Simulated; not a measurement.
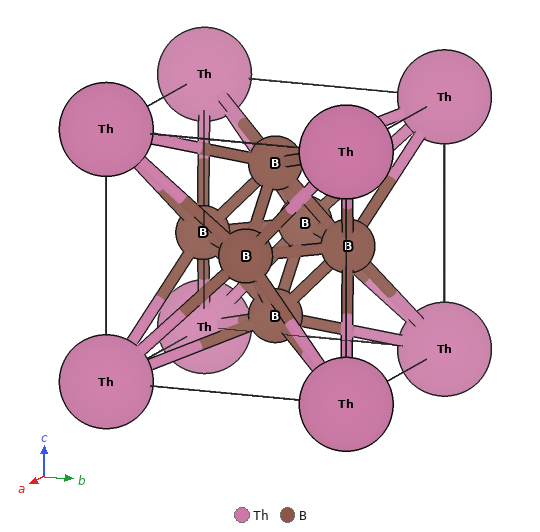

View slightly off an axis, drawn as a ball-and-stick model. Thin lines show the conventional unit cell, with boundary atoms drawn in all their periodic places.

ThB$_{6}$, CaB₆ type, space group Pm-3m (No. 221), a = 4.109 Å, b = 4.109 Å, c = 4.109 Å, α = 90.00°, β = 90.00°, γ = 90.00°. Starting structure: a structure type known for this compound. Earlier steps of the study may have refined or changed the cell and positions. It went into a calculation with the program.

This one geometry was computed with an electronic-structure code (DFT, plane waves, PAW) at five levels of theory: PBE, r2SCAN, PBE with spin-orbit coupling, LDA and PBEsol.

Question: Which level gives the highest pressure at this volume, and what does that say about its equilibrium volume?

Answer: Highest: PBE (0.0 GPa), r2SCAN (-0.2 GPa) and PBE with spin-orbit coupling (0.0 GPa), which points to the largest equilibrium volume. Lowest, with the smallest volume: LDA (-7.8 GPa). Levels within 0.5 GPa of each other can't be told apart.

Question: How does the band gap change with the level of theory?

Answer: All levels give a metal.

Question: Collect the results in a table.

Answer:
| level | cutoff (eV) | k-mesh of the run's cell | gap (eV) | pressure (GPa) |
| --- | --- | --- | --- | --- |
| PBE | 420 | 8×8×8 | metal | 0.0 |
| r2SCAN | 500 | 8×8×8 | metal | -0.2 |
| PBE with spin-orbit coupling | 420 | 8×8×8 | metal | 0.0 |
| LDA | 420 | 8×8×8 | metal | -7.8 |
| PBEsol | 420 | 8×8×8 | metal | -3.5 |

Gaps are taken on the k-mesh, the band path or extra points of each run.

Wall time of the runs with 7 atoms in the input: LDA single point, 1.5 s; PBEsol single point, 1.6 s; r2SCAN single point, 3.3 s; PBE single point with spin-orbit coupling, 14 s; PBE single point, 16 s. They ran on 4 threads of Arm Neoverse V1. Launch command: `dft run input.yaml --threads 4 --pin off --max-ram 8192MiB --backend cpu --events-out ev --progress --plain --runs-dir out`. This isn't a like-for-like benchmark. The hosts were shared with other jobs. The program was a development build.
